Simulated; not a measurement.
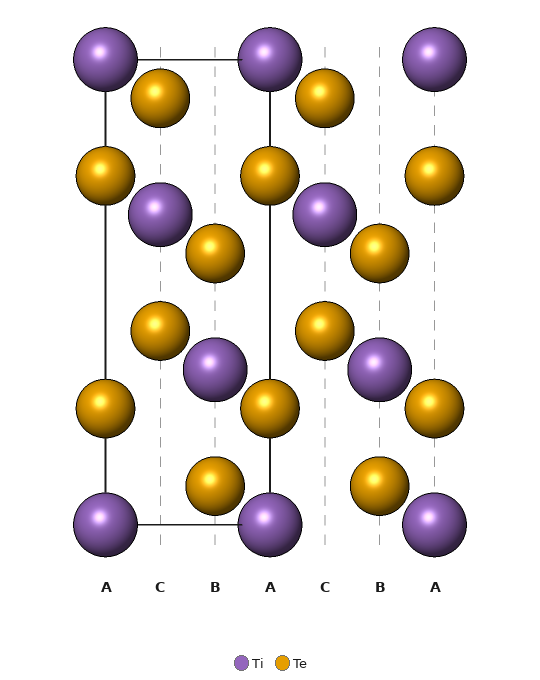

The picture looks along a close-packed row of the hexagonal mesh; [111] points upwards. The dashed lines mark the three columns A (0, 0), B (1/3, 2/3) and C (2/3, 1/3). The box is the hexagonal cell of the face-centred cubic lattice. The sequence starts with the first layer at or above the cell's origin.

System TiTe2 (space group Fm-3m, No. 225); source of the atomic positions: the input geometry of an electronic-structure calculation (not necessarily at equilibrium); the starting structure was generated, so it need not be a known form of this composition.

### Read off the stacking sequence over one period.

Ti(A) – Te(B) – Te(A) – Ti(B) – Te(C) – Te(B) – Ti(C) – Te(A) – Te(C) (nine layers in 11.92 Å).

The HSE06 single point behind this (3 atoms in its input) took 33 s of wall time on 4 threads (processor not recorded). The program was a development build.
